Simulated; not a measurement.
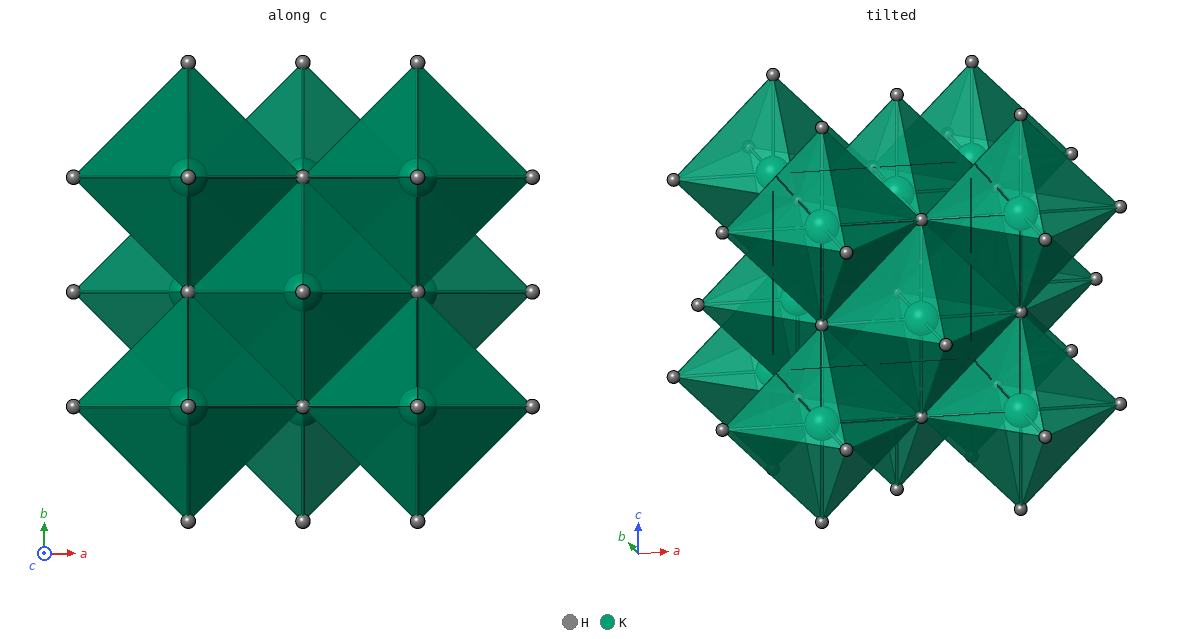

This polyhedral model is shown along the c axis and slightly off an axis. The edges of the drawn cell (a repeat of the simulation cell) are marked. A few atoms beyond the faces are included.

KH, a = 5.70 Å, b = 5.70 Å, c = 5.69 Å, α = 90.00°, β = 90.00°, γ = 90.00°.

The calculation used DFT r2SCAN, scalar-relativistic, plane waves, PAW, with 500 eV cutoff, k-points about 0.28 Å⁻¹ apart, Gaussian smearing of 0.02 eV, no spin polarisation.

Predict the gap.

Answer. An insulator at this level, with a gap of 3.88 eV, direct.

The cell started as a structure type filled with these elements by a generator (whether the compound takes this form wasn't checked). Earlier steps of the study may have refined or changed the cell and positions. It was run through an electronic-structure code as a DFT input.

Cost: the run behind this (2 atoms in its input, 2 SCF iterations) needed 5 s of wall time on one thread of Arm Neoverse V2, with a peak memory of 0.35 GiB. The host was shared with other jobs. The program was a development build.
